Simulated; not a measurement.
System: PbO, space group P6_3mc (No. 186) (cell built by us, not taken from a database).

The given structure:
```xyz
4
Lattice="4.1969 0.0000 0.0000 -2.0984 3.6346 0.0000 0.0000 0.0000 5.6223" Properties=species:S:1:pos:R:3 pbc="T T T"
Pb    0.0000    2.4231   -0.1098
Pb    2.0984    1.2115    2.7013
O     0.0000    2.4231    2.2182
O     2.0984    1.2115    5.0293
```

How it was computed, with an electronic-structure code: Born effective charges by linear response at the zone centre, in units of the proton charge, Cartesian axes of the given cell; DFT, r2SCAN, plane waves, PAW. Level: r2SCAN, no spin polarisation.

periodic directions 3; potentials PAW; wave cutoff 500 eV; k mesh 6×6×4.

Predict the mean Born effective charge of each atom. The cases: Pb 1; Pb 2; O 1; O 2.

All are equal in size, 2.62 e, and the charges add up to 0.00 e. Pb 1, Pb 2, O 1 and O 2 are equally anisotropic; for Pb 1: its diagonal components run from 2.42 to 3.02 e. The Born charge xx, in e, is 2.418 for Pb 1, 2.418 for Pb 2, −2.418 for O 1 and −2.418 for O 2. The Born charge zz, in e, is 3.022 for Pb 1, 3.022 for Pb 2, −3.022 for O 1 and −3.022 for O 2.

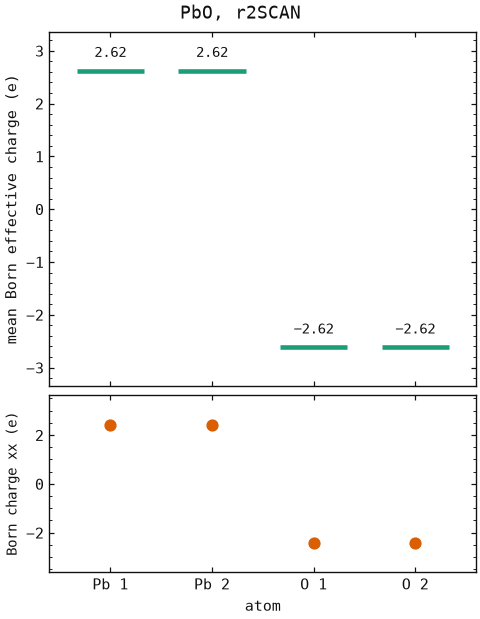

Cost: the run behind this (4 atoms in its input) needed 4 min of wall time on 2 threads of Arm Neoverse N1, with a peak memory of 1.3 GiB. The command was `dft run input.yaml --threads 2 --pin off --max-ram 2211MiB --backend cpu --events-out ev --progress --plain --runs-dir out`. The host was shared with other jobs. The program was a development build.
